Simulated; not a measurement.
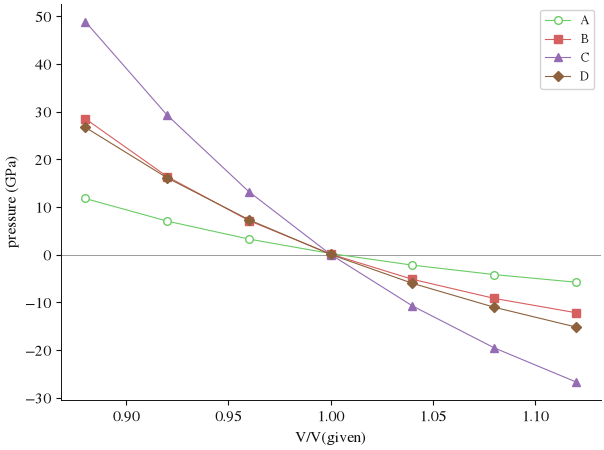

The plot gives the computed pressure against V/V(given), with one curve for each element, for Au, Ge, Nb and W (all in space group P6_3/mmc (No. 194)). The labels are replaced by letters.

Method: plane-wave DFT, scalar-relativistic PAW made under PBE with cores redone for the functional, no dispersion; the given relaxed cell is scaled uniformly, energy at zero smearing counts from the unscaled cell, pressure at the given Fermi-Dirac smearing is positive in compression. Level: r2SCAN, no spin polarisation.

- wave cutoff: 500 eV
- smearing width: 0.1 eV

Question: Which letter stands for which compound?

Answer: A: Ge; B: Au; C: W; D: Nb.

Time and hardware: 28 timed runs behind this (r2SCAN equation of state) took 21 to 52 s of wall time each (median 31 s), on one thread of Intel Xeon Platinum 8259CL (Skylake/Cascade Lake). Shared hosts; development build.
